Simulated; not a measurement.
Input

```
crystal:
  lattice:
    - [-1.8501091341, 1.8501091341, 3.644373392]
    - [1.8501091341, -1.8501091341, 3.644373392]
    - [1.8501091341, 1.8501091341, -3.644373392]
  atoms:
    - { symbol: I, position: [0.0, 0.0, 0.0] }
    - { symbol: F, position: [0.5, 0.5, 0.0] }
    - { symbol: F, position: [0.25, 0.75, 0.5] }
    - { symbol: F, position: [0.75, 0.25, 0.5] }
basis:
  ecutwfc: 420
kpoints:
  mp_grid: { grid: [18, 18, 18] }
hamiltonian:
  xc: pbe
scf:
  occupations: { method: gaussian, width: 0.1 }
output:
  forces: true
  stress: true
  eigenvalues: true
  write_density: true
  write_potential: true
  elf: true
  volumetric_format: npy
relax:
  adjacent_minimum: "off"
  f_tol: 0.01
  max_steps: 80
  cell: { stress_tol: 0.05 }
```

Run with:

```sh
dft run input.yaml --threads 1 --pin off --max-ram 2560MiB --backend cpu --events-out ev --progress --plain --runs-dir out
```

Below, planes, directions and counts refer to the conventional cell (a = 3.70 Å, b = 3.70 Å, c = 7.29 Å, α = 90.00°, β = 90.00°, γ = 90.00°).

The fields are those of the run's last geometry, not of the input's.

Space group I4/mmm; started from the TiAl3 (D0_22)_139 prototype, which need not be the ambient phase.

Computed with DFT PBE, scalar-relativistic, plane waves, PAW.

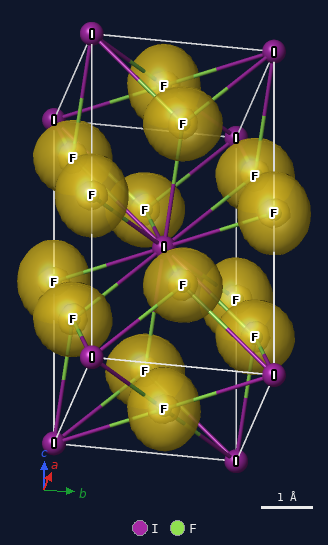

IF3. Isosurface of the ELF at 0.7 (yellow), seen at an oblique angle. Only the valence region is drawn (cores and ρ < 0.01 e/Å³ removed). Sticks mark near contacts.

Question: Describe the localisation domains.

Answer: The ELF exceeds this value in six regions wrapped around F (the valence shell of each), counted in one cell of 8 atoms. Regions shared between cells count once. Profiles from the grid: I–F (2.60 Å): the ELF is about 0.30 at the midpoint and 0.20 at its lowest between the atoms; no shared electron pair shows on this line.

Question: Does the calculation make it a metal, or give it a gap?

Answer: It has no gap at the Fermi level at this level of theory.

The PBE cell relaxation behind this (4 atoms in its input) needed 46 s on one thread of Intel Xeon 6975P-C (Granite Rapids), with a peak memory of 0.73 GiB. The host was shared, so the time is rough. The program was a development build.
